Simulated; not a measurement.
System: Na₃P, space group Fm-3m, 4 atoms in the primitive cell, relaxed with r2SCAN.

```cif
data_structure
_symmetry_space_group_name_H-M 'Fm-3m'
_symmetry_Int_Tables_number 225
_cell_length_a 6.9162
_cell_length_b 6.9162
_cell_length_c 6.9162
_cell_angle_alpha 90.000
_cell_angle_beta 90.000
_cell_angle_gamma 90.000
_cell_volume 330.83
loop_
_atom_site_label
_atom_site_type_symbol
_atom_site_symmetry_multiplicity
_atom_site_Wyckoff_symbol
_atom_site_fract_x
_atom_site_fract_y
_atom_site_fract_z
_atom_site_occupancy
Na1 Na 8 c 0.25000 0.75000 0.75000 1
Na2 Na 4 b 0.50000 0.00000 0.00000 1
P1 P 4 a 0.00000 0.00000 0.00000 1
```

PBE, built-in PAW set, no spin polarisation, no spin-orbit coupling, 6×6×6 k mesh, 420 eV cutoff.

What will the band structure and density of states look like? The path is Γ–X–U|K–Γ–L–W–X.

A semiconductor. The gap along this path is 0.69 eV and direct: both edges lie at Γ. Three bands meet at the valence-band top at Γ: it is triply degenerate (spin aside). The top valence band spans 1.2 eV and the lowest conduction band 2.5 eV. The direct gaps are 0.69 eV at Γ, 2.67 eV at L and 3.94 eV at W.

LDA, GGA and most meta-GGA functionals understate gaps. The cell was built by a generator and needn't be a form met in nature.

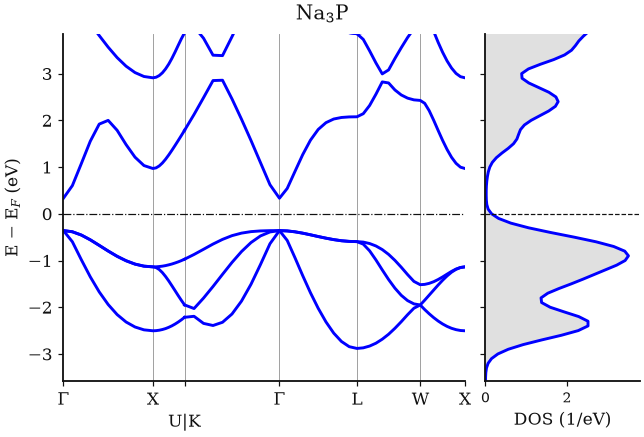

Band structure and density of states. Energies are counted from the Fermi level. The DOS curve is built from the levels of the k mesh with Gaussians 0.55 eV wide, which also blur the band edges; ripples of that width can come from the mesh.

Timing: the PBE band structure behind this (4 atoms in its input) took 4.2 s of wall time on 2 threads of Arm Neoverse N1, with a peak memory of 0.34 GiB. Launch command: `dft run input.yaml --threads 2 --pin off --max-ram 2211MiB --backend cpu --events-out ev --progress --plain --runs-dir out`. The host was shared, and the program was a development build.
